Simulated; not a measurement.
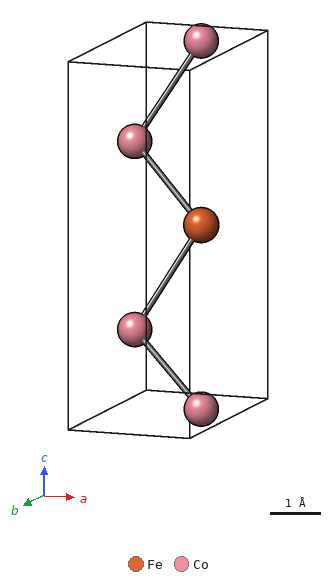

Normal modes of solid FeCo3 (a generated structure), at the zone centre. The picture is a ball-and-stick view of the cell of the calculation, seen from a free direction.

These are results of DFT PBE, scalar-relativistic, plane waves, PAW, not measurements.

Input
```yaml
crystal:
  lattice:
    - [2.4964169037, 0.0, 0.0]
    - [-1.2482084519, 2.161960457, 0.0]
    - [0.0, 0.0, 8.2245712347]
  atoms:
    - { symbol: Fe, position: [0.6666666667, 0.3333333333, 0.5], spin: 2.66 }
    - { symbol: Co, position: [0.6666666667, 0.3333333333, 0.0], spin: 1.84 }
    - { symbol: Co, position: [0.3333333333, 0.6666666667, 0.7555693933], spin: 1.87 }
    - { symbol: Co, position: [0.3333333333, 0.6666666667, 0.2444306067], spin: 1.87 }
basis:
  ecutwfc: 420
kpoints:
  mp_grid: { grid: [24, 24, 6] }
hamiltonian:
  xc: pbe
scf:
  occupations: { method: gaussian, width: 0.2 }
output:
  eigenvalues: true
  populations: true
magnetization:
  spin_polarized: true
phonons:
  method: dfpt
  eigenvectors: true
```

Launched with:
```bash
dft run input.yaml --threads 4 --pin off --max-ram 8192MiB --backend cpu --events-out ev --progress --plain --runs-dir out
```

The frequencies depend somewhat on the k-mesh and the smearing.

Which optical modes does it have, at what frequencies, and is it stable there?

Answer. The calculation's cell holds 4 atoms, so there are 9 optical modes, in 6 levels. The optical modes span 2E′ + E″ + A₁′ + 2A₂″. No level is unstable.

| level | symmetry | frequency (cm⁻¹) | activity |
| --- | --- | --- | --- |
| 1 | E′ | 53 | infrared- and Raman-active |
| 2 | E″ | 84 | Raman-active |
| 3 | E′ | 127 | infrared- and Raman-active |
| 4 | A₁′ | 215 | Raman-active |
| 5 | A₂″ | 221 | infrared-active |
| 6 | A₂″ | 275 | infrared-active |

In this calculation the crystal has no gap, so free carriers would screen its infrared response.

The modes drawn as arrows (one member of each degenerate set):

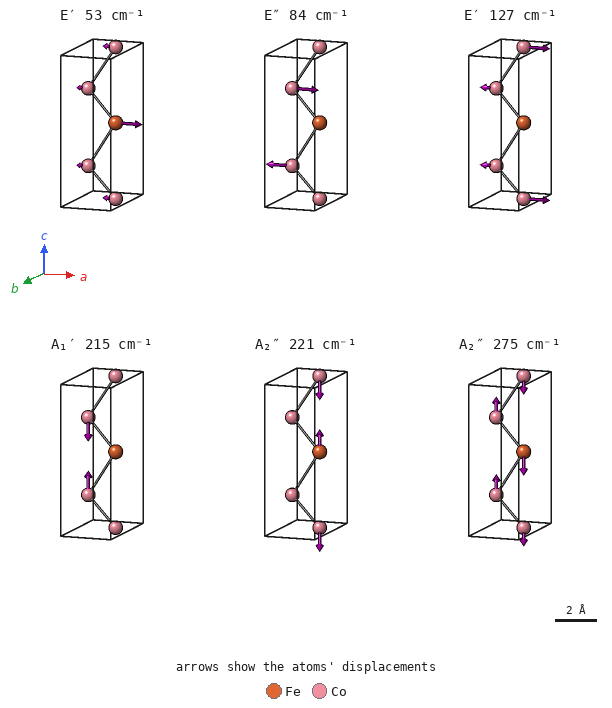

The PBE phonon run behind this needed 17 min of wall time on 4 threads of Intel Xeon 6975P-C (Granite Rapids), with a peak memory of 5.8 GiB. The host was shared with other jobs. The program was a development build.
